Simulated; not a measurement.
# Mending a single-point calculation on W

System: W (P6/mmm, 3 atoms in the cell).
Method of run 1: DFT, PBE, all-electron LAPW.

Text and figures count atoms from 1; the logs count them from 0 in places.

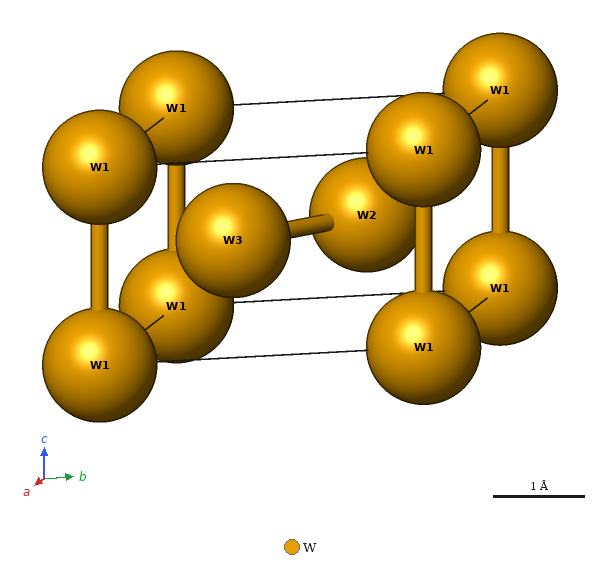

Fig. 1: The structure as given in the input (ball-and-stick view of the cell of the calculation, seen slightly off an axis; atoms are numbered from 1 in the order of the input).

**Input, run 1**
```yaml
crystal:
  lattice:
    - [3.7582369724, 0.0, 0.0]
    - [-1.8791184862, 3.2547286916, 0.0]
    - [0.0, 0.0, 2.2316388807]
  atoms:
    - { symbol: W, position: [0.0, 0.0, 0.0] }
    - { symbol: W, position: [0.3333333333, 0.6666666667, 0.5] }
    - { symbol: W, position: [0.6666666667, 0.3333333333, 0.5] }
kpoints:
  mp_grid: { grid: [8, 8, 11] }
scf:
  occupations: { method: fermi_dirac, width: 0.08 }
  convergence: { dr2_threshold: -1.0e-06 }
  max_iter: 100
hamiltonian:
  xc: pbe
  pseudopotentials: { kind: all_electron, lapw: { basis_error: 0.001 } }
output:
  forces: true
  stress: true
  eigenvalues: true
  populations: true
```

Command:
```bash
dft run input.yaml --threads 1 --pin off --max-ram 3072MiB --backend cpu --events-out ev --progress --plain --runs-dir out
```

Hardware: 1 thread of Arm Neoverse V2, 24 GiB of memory available, shared host.

**Output (run 1)**
```
Error: invalid value for `scf.convergence.dr2_threshold`: must be finite and > 0; got -0.000001 eV
```

**What should be changed in this input?**

A setting was made wrong on purpose: a threshold that can't be met (`scf.convergence.dr2_threshold`). The program refused the input: “invalid value for `scf.convergence.dr2_threshold`: must be finite and > 0; got -0.000001 eV”

A run of the same system that converges differs from this input as follows (lines with − go, lines with + come):
```diff
-  convergence: { dr2_threshold: -1.0e-06 }
-  max_iter: 100
```

**Output, shortened to warnings, some set-up lines, iterations and results (run 2)**
```
Basis set: ecut = 527.2651582189479 eV, 747 PW (Γ), exchange–correlation at level 2
Symmetry: 24 space group operations
k-points: 60 of 704
Initial density: superposition of atomic densities (chi_scale 0.1, normalization cell)
[...]
SCF iter   1: F=—  HF=-1317582.826670 eV  |F-HF|=—  |Δ(HF+E_count)|=         —  Δρ=3.15e-2  dr2=1.25e-1  ethr=9.03e-5  ⟨swp⟩=3.0  Hψ=31981  notcnv=0
SCF iter   2: F=—  HF=-1317582.478883 eV  |F-HF|=—  |Δ(HF+E_count)|=   3.48e-1  Δρ=1.59e-2  dr2=3.60e-2  ethr=9.03e-5  ⟨swp⟩=2.0  Hψ=15278  notcnv=0
SCF iter   3: F=—  HF=-1317582.428426 eV  |F-HF|=—  |Δ(HF+E_count)|=   5.05e-2  Δρ=1.24e-2  dr2=2.17e-2  ethr=2.61e-5  ⟨swp⟩=2.0  Hψ=14702  notcnv=0
SCF iter   4: F=—  HF=-1317582.423304 eV  |F-HF|=—  |Δ(HF+E_count)|=         —  Δρ=5.50e-3  dr2=5.07e-3  ethr=1.57e-5  ⟨swp⟩=2.0  Hψ=14702  notcnv=0
SCF iter   5: F=—  HF=-1317582.423149 eV  |F-HF|=—  |Δ(HF+E_count)|=   1.55e-4  Δρ=9.29e-4  dr2=1.69e-4  ethr=1.22e-7  ⟨swp⟩=2.0  Hψ=24904  notcnv=0
SCF iter   6: F=—  HF=-1317582.423186 eV  |F-HF|=—  |Δ(HF+E_count)|=   3.71e-5  Δρ=5.30e-4  dr2=1.06e-4  ethr=1.22e-7  ⟨swp⟩=2.0  Hψ=14702  notcnv=0
SCF iter   7: F=—  HF=-1317582.423128 eV  |F-HF|=—  |Δ(HF+E_count)|=   5.82e-5  Δρ=2.36e-4  dr2=1.04e-5  ethr=7.65e-8  ⟨swp⟩=2.0  Hψ=14702  notcnv=0
SCF iter   8: F=—  HF=-1317582.423129 eV  |F-HF|=—  |Δ(HF+E_count)|=   5.72e-7  Δρ=9.66e-5  dr2=2.89e-6  ethr=7.52e-9  ⟨swp⟩=2.0  Hψ=14702  notcnv=0
SCF iter   9: F=—  HF=-1317582.423128 eV  |F-HF|=—  |Δ(HF+E_count)|=   8.29e-7  Δρ=2.56e-5  dr2=1.76e-7  ethr=2.09e-9  ⟨swp⟩=2.0  Hψ=14702  notcnv=0
SCF iter  10: F=-1317582.423128 eV  HF=-1317582.423128 eV  |F-HF|=8.61e-9  |Δ(HF+E_count)|=   8.08e-8  Δρ=8.04e-6  dr2=1.37e-8  ethr=1.27e-10  ⟨swp⟩=2.0  Hψ=14702  notcnv=0
SCF 1 converged in 10 iterations: F = -1317582.423128 eV  dr2 = 1.37e-8
SCF converged after 10 iterations
Free energy (F): -1317582.423128 eV
Harris-Foulkes:  -1317582.423128 eV  (|F-HF|=8.61e-9)
Internal energy: -1317582.369516 eV  (E = F + TS)
E sigma→0 (E₀):  -1317582.396322 eV
Entropy (-TS):   -0.053612 eV (-17.871 meV/atom)
Fermi energy:    52.123372 eV
--- Per-component energies (eV) ---
  E_band       = -13053.869044
  E_kinetic    = 1475898.330353
  E_xc         = -26546.022276
  E_electrostatic = -2766934.677592  (all electrons and nuclei)
  E_smearing   = -0.053612  (= −TS)
  E_closure    = 0.000000  (closes the sum)
  E_atoms      = -1317572.365869  (free atoms, spherical and without spin; not in F)
  Σ components = -1317582.423128   (vs F -1317582.423128, Δ=0.00e0)
  Basis errors (estimates in eV, not in F): energy 3.0e-4 per atom: plane waves 2.7e-4 (1.4e-4 summed), levels above the bands 9.8e-104, relativity 4.5e-8, radial functions 2.6e-5, core shells 4.4e-10; eigenvalues (radial functions only) 4.5e-6; not estimated: angular momenta, meshes, grids; target …
--- Forces (eV/Å), atoms counted from 1 ---
  atom   1  W      0.00000000    -0.00000000     0.00000000
  atom   2  W      0.00000000    -0.00000000     0.00000000
  atom   3  W     -0.00000000     0.00000000    -0.00000000
  max |Σ_I F_I| component: 1.48e-16 eV/Å
--- Stress (GPa, compression-positive) ---
      527.945399      -0.000000      -0.000000
       -0.000000     527.945399       0.000000
       -0.000000       0.000000     527.428164
  P = ⅓ Tr σ = 527.7730 GPa (5277.730 kbar)
--- Löwdin populations: 3 sites ---
  site symbol       q [e]
     0      W     73.9207
     1      W     73.9617
     2      W     73.9617
  spilling = 0.000702 (of n_electrons = 222.000000)
```

**The two runs side by side**

```tsv
quantity	run 1	run 2
outcome	refused	converged
free energy per atom (eV)	–	−439194.1410
pressure (GPa)	–	527.77
volume per atom (Å³)	–	9.10
largest force (eV/Å)	–	0.000
SCF iterations	–	10
irreducible k-points	–	60
plane waves at Γ	–	747
```

Notes on run 2: Spin–orbit coupling is left out, which matters for W. The cell is under a pressure of 528 GPa at this level, so it is not at its volume of zero pressure.
